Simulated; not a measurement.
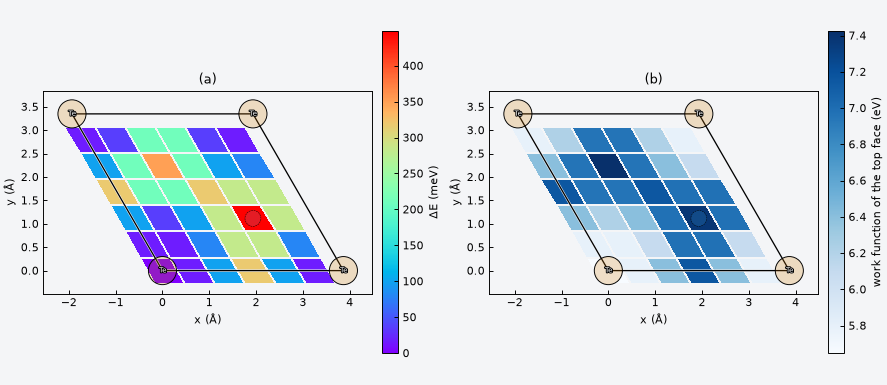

Cl on a two-dimensional sheet of HfTe₂ of the 1H type (3 atoms of substrate and one adsorbate in a 1 × 1 cell). 
- Cl is moved over the surface cell; relaxed at each place: the height of the adsorbate's atoms; substrate rigid; the origin of the map has the adsorbate above Te2.
- Places are given modulo a cell vector. The map is drawn in real space over the plane of the surface.
- Grid: 6 × 6 points; 10 points were computed and 26 follow by symmetry.
- Energies are in meV, from the lowest grid point.
- With one adsorbate in each 1 × 1 cell, its nearest image is 3.9 Å away, so neighbouring adsorbates interact.
- Theory: DFT PBE+D3(BJ), scalar-relativistic, plane waves, PAW. Settings: cutoff 420 eV, k-mesh 9×9×1, gaussian smearing 0.05 eV, spin-polarised.

Panel (a) is the energy; panel (b) is the computed work function of the top face, in eV.

The picture shows one coloured cell a grid point, labelled circles for the atoms of the top layer and small ones for the second layer, the outline of one cell of the plane.

> How does the work function of the top face vary over the map, and what is it at the lowest grid point?

It runs from 5.65 eV at the top site over a surface Te atom, (0/6, 0/6) of the cell vectors to 7.42 eV at a threefold hollow, (2/6, 4/6) of the cell vectors. At the lowest grid point, the top site over a surface Te atom, (0/6, 0/6) of the cell vectors, it is 5.65 eV.

PAW datasets: the set soft_1.

Run time: the run behind this (4 atoms in its input) took 24 min on 2 threads of Arm Neoverse V2. Launch command: `dft run input.yaml --threads 2 --pin off --max-ram 6144MiB --backend cpu --events-out ev --progress --plain --runs-dir out`. The host was shared, and the program was a development build.
